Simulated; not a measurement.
Input

```
crystal:
  lattice:
    - [5.727565, 0.0, 0.0]
    - [0.0, 5.727565, 0.0]
    - [0.0, 0.0, 20.1]
  atoms:
    - { symbol: Al, position: [0.0, 0.0, 0.0497512] }
    - { symbol: Al, position: [0.5, 0.0, 0.0497512] }
    - { symbol: Al, position: [0.0, 0.5, 0.0497512] }
    - { symbol: Al, position: [0.5, 0.5, 0.0497512] }
    - { symbol: Al, position: [0.25, 0.25, 0.1504975] }
    - { symbol: Al, position: [0.75, 0.25, 0.1504975] }
    - { symbol: Al, position: [0.25, 0.75, 0.1504975] }
    - { symbol: Al, position: [0.75, 0.75, 0.1504975] }
    - { symbol: Al, position: [0.0, 0.0, 0.2512438] }
    - { symbol: Al, position: [0.5, 0.0, 0.2512438] }
    - { symbol: Al, position: [0.0, 0.5, 0.2512438] }
    - { symbol: Al, position: [0.5, 0.5, 0.2512438] }
    - { symbol: Al, position: [0.25, 0.25, 0.35199] }
    - { symbol: Al, position: [0.75, 0.25, 0.35199] }
    - { symbol: Al, position: [0.25, 0.75, 0.35199] }
    - { symbol: Al, position: [0.75, 0.75, 0.35199] }
    - { symbol: Al, position: [0.0, 0.0, 0.4527363] }
    - { symbol: Al, position: [0.5, 0.0, 0.4527363] }
    - { symbol: Al, position: [0.0, 0.5, 0.4527363] }
    - { symbol: Al, position: [0.5, 0.5, 0.4527363] }
    - { symbol: "N", position: [0.8349583, 0.6808153, 0.5208955] }
    - { symbol: H, position: [0.6907739, 0.7592102, 0.539801] }
    - { symbol: H, position: [0.8394975, 0.5173738, 0.539801] }
    - { symbol: H, position: [0.9746036, 0.7658618, 0.539801] }
basis:
  ecutwfc: 420.0
kpoints:
  mp_grid: { grid: [4, 4, 1] }
hamiltonian:
  xc: pbe
  dispersion: d3bj
scf:
  occupations: { method: gaussian, width: 0.05 }
  lower_state_search: "off"
relax:
  f_tol: 0.03
  max_steps: 60
  adjacent_minimum: "off"
  constraints: [{ sites: [0, 1, 2, 3] }]
output:
  write_density: true
  write_potential: true
  elf: true
  volumetric_format: npy
```

Run with:

```sh
dft run input.yaml --threads 2 --pin off --max-ram 5120MiB --backend cpu --events-out ev --progress --plain --runs-dir out
```

The fields are those of the relaxed geometry.

Method: DFT PBE-D3(BJ), scalar-relativistic, plane waves, PAW.

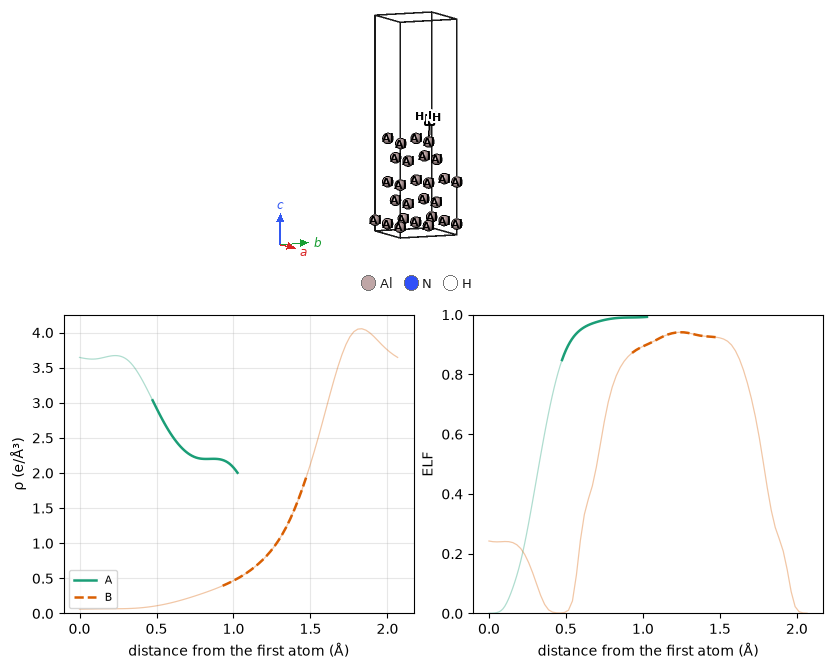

Al20H3N (slab). Valence charge density (pseudo) and electron localisation function along straight lines between neighbouring atoms. Thin, pale parts lie inside the atomic spheres. The structure is drawn too.

The density is the valence pseudo-density of a PAW calculation; it isn't the true density close to the nuclei.

Which curve belongs to which contact (Al–N and N–H)? The first atom named is at distance zero.

Curve A: N–H (1.03 Å): ρ is about 2.9 e/Å³ halfway; the ELF climbs to about 1 towards the hydrogen, as it does in any bond to H; an ordinary covalent bond to hydrogen. Curve B: Al–N (2.07 Å): the density is about 0.51 e/Å³ at the midpoint; the ELF peaks at about 0.95 between the atoms.

Run time: the PBE-D3(BJ) relaxation behind this (24 atoms in its input) took 2.6 min (wall time) on 2 threads of Arm Neoverse V2, with a peak memory of 0.97 GiB. The host was shared, and the program was a development build.
